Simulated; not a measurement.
System: antifluorite-type Li$_{2}$Se, space group Fm-3m (No. 225), 3 atoms in the primitive cell, relaxed with r2SCAN; unstrained, cubic a = 5.987 Å. The cell is sheared in the xy plane (engineering strain), and the atoms are relaxed again with r2SCAN. Points keep the names of the unstrained cell; those that the strain makes unlike carry their directions on the cubic axes x, y, z. Computed with an electronic-structure code: PBE, built-in PAW set, no spin polarisation, no spin-orbit coupling, 8×8×8 k mesh, 420 eV cutoff, Fermi-Dirac smearing of 0.02 eV.

At 0 % the lowest conduction levels at the points plotted lie 2.97 eV (X [001]), 2.97 eV (X [100]/[010]), 3.42 eV (Γ), 5.14 eV (L [1−1−1]/[1−11]) and 5.14 eV (L [11−1]/[111]) above the valence top at Γ.

How does each level move from −3.45 % to +5 %?

Answer. X [001] goes from 2.90 through a maximum of 2.97 eV near 0 % to 2.85 eV, X [100]/[010] goes from 2.90 through a maximum of 2.97 eV near 0 % to 2.87 eV, Γ goes from 3.33 through a maximum of 3.42 eV near 0 % to 3.28 eV, L [1−1−1]/[1−11] goes from 5.09 through a maximum of 5.14 eV near 0 % to 4.98 eV and L [11−1]/[111] goes from 5.03 through a maximum of 5.14 eV near 0 % to 5.07 eV. Unstrained, the L points are equivalent. At +5 % the lowest conduction level is 4.98 eV at L [1−1−1]/[1−11] and 5.07 eV at L [11−1]/[111] above the valence top, a splitting of 0.09 eV, or 18 meV for each 1 % of strain on average.

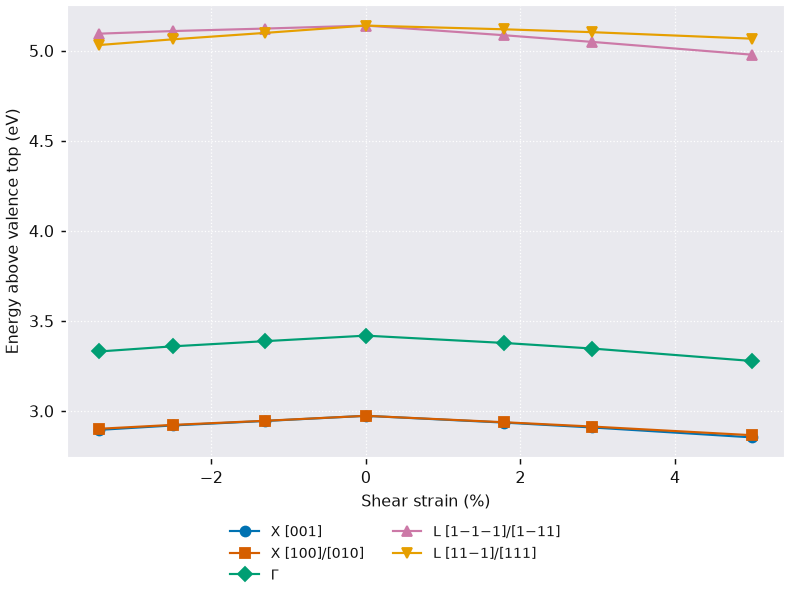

Lowest conduction level at each named k point, counted from the valence-band top at Γ.

```
 strain  X [001] (eV)  X [100]/[010] (eV)  Γ (eV)  L [1−1−1]/[1−11] (eV)  L [11−1]/[111] (eV)
−3.45 %          2.90                2.90    3.33                   5.09                 5.03
 −2.5 %          2.92                2.92    3.36                   5.11                 5.06
 −1.3 %          2.95                2.95    3.39                   5.12                 5.10
    0 %          2.97                2.97    3.42                   5.14                 5.14
+1.79 %          2.94                2.94    3.38                   5.09                 5.12
+2.93 %          2.91                2.91    3.35                   5.05                 5.10
   +5 %          2.85                2.87    3.28                   4.98                 5.07
```

The strain splits the threefold valence top at Γ, and levels count from its highest part. Spin-orbit coupling is left out, which matters for Se. LDA, GGA and most meta-GGA functionals understate gaps. The cell was built by a generator and needn't be a form met in nature.

Cost: 7 timed runs behind this (PBE single point; inputs of 3 atoms) took 0.77 to 7.6 s of wall time each (median 2.6 s), on 2 to 4 threads of Arm Neoverse V1 (where recorded). Some hosts were shared, and the program was a development build.
